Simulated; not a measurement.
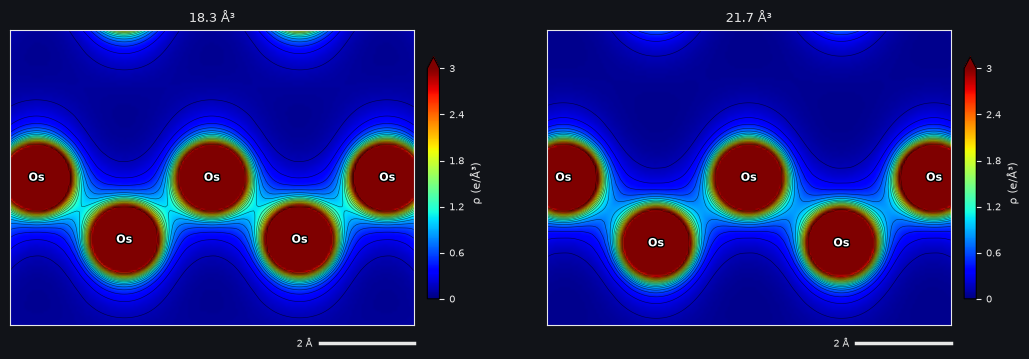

Os. The valence charge density (pseudo) of cells scaled evenly to different volumes (given per atom above each panel), on the (11̄0) plane of each (indices in the axes of the cell below), at one length scale and on one colour scale.

A generated structure, not necessarily the stable one; computed without spin polarisation.

The calculation used DFT, PBEsol, plane waves (420 eV) with PAW, scalar-relativistic.

Core electrons are frozen (PAW), and the valence fields are smoothed inside the atomic spheres.

The largest cell:

```yaml
crystal:
  lattice:
    - [0.00000, 2.78741, 2.78741]
    - [2.78741, 0.00000, 2.78741]
    - [2.78741, 2.78741, 0.00000]
  atoms:
    - { symbol: Os, position: [0.12500, 0.12500, 0.12500] }
    - { symbol: Os, position: [0.87500, 0.87500, 0.87500] }
```

| volume (Å³/atom) | Os–Os contact in the plane (Å) | ρ at its midpoint (e/Å³) | 
| --- | --- | --- |
| 18.33 | 2.283 | 1.058 | 
| 20.82 | 2.383 | ? | 
| 21.66 | 2.414 | 0.844 | 

> Estimate the missing row, and compare with the calculation.

Over the known rows ln ρ falls by 1.73 per Å of Os–Os distance (the line through the two), which gives 0.890 e/Å³ at 2.383 Å; the calculation gives 0.891 e/Å³.

Timing: 3 timed runs behind this (inputs of 2 atoms) needed 1.1 to 2 s of wall time each, on 2 threads of Intel Xeon Platinum 8488C (Sapphire Rapids). The hosts were shared, and the program was a development build.
